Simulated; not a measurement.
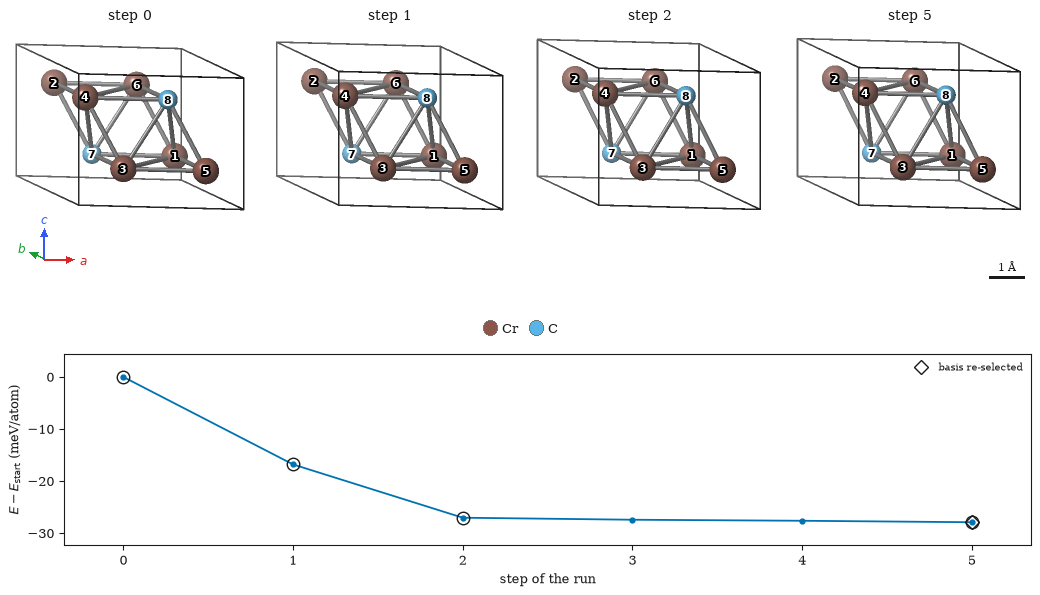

Frames of a relaxation of a crystal of Cr$_{3}$C (built on the Ni3Sn (D0_19)_194 type) (coarse preliminary run), marked on the history of the run. Style: ball-and-stick. Shown: the cell of the calculation, slightly off an axis.

Case: Ni3Sn (D0_19) type (P6_3/mmc, No. 194).

Theory: DFT PBE, scalar-relativistic, plane waves, PAW. (plane-wave cutoff 420 eV; k-point mesh 6 × 6 × 4; occupations gaussian; smearing width 0.1 eV; no spin polarisation; cell and atoms relaxed; force threshold 0.04 eV/Å; at most 70 steps)

Question: Describe the path.

Answer: The energy falls by 27.9 meV per atom in 4 accepted moves (5 points after the start). Largest force component: 0.51 eV/Å at the start, 0.0054 eV/Å at the end. The pressure goes from 2.04 to 0.09 GPa. At 1 point the geometry stayed and the basis and grid were re-selected for the new cell (energy shift of 0.3 meV per atom at most each time). The largest moves relative to the cell, 0.017 Å, are those of Cr1, Cr2, Cr3, Cr4, Cr5 and Cr6. Cr1 goes along [−1 −2 0]. C stays in place. Cell: a = b 4.806 → 4.702 Å (−2.2 %), c 3.858 → 4.042 Å (+4.8 %). Volume +0.3 %. Near-neighbour distances that change, for instance: Cr1–Cr3 2.398 → 2.317 Å, Cr1–Cr2 2.378 → 2.446 Å, Cr1–C7 2.403 → 2.351 Å, Cr1–C8 2.374 → 2.423 Å. The space group stays P6_3/mmc (No. 194). The run took 19 s on 1 thread of Intel(R) Xeon(R) 6975P-C (Granite Rapids), on a shared host, peak memory 0.45 GiB. Energy changes below include the shifts from bases selected anew. From step 0 to 1: volume +0.3 %, energy −16.8 meV per atom. From step 1 to 2: volume −0.7 %, energy −10.2 meV per atom. From step 2 to 5: volume +0.7 %, energy −0.9 meV per atom.

```csv
step,"E − E(0), meV/atom","largest force component, eV/Å","pressure, GPa","volume, Å³/atom",note
0,0.00,0.5094,2.04,9.647,
1,-16.79,0.3026,0.45,9.675,
2,-27.01,0.0888,2.05,9.608,
3,-27.40,0.0180,-1.16,9.715,
4,-27.60,0.0046,0.02,9.675,
5,-27.88,0.0054,0.09,9.675,"same geometry, new basis"
```

Limits of the set-up: the k-point mesh may be coarse for a cell with partly filled bands.
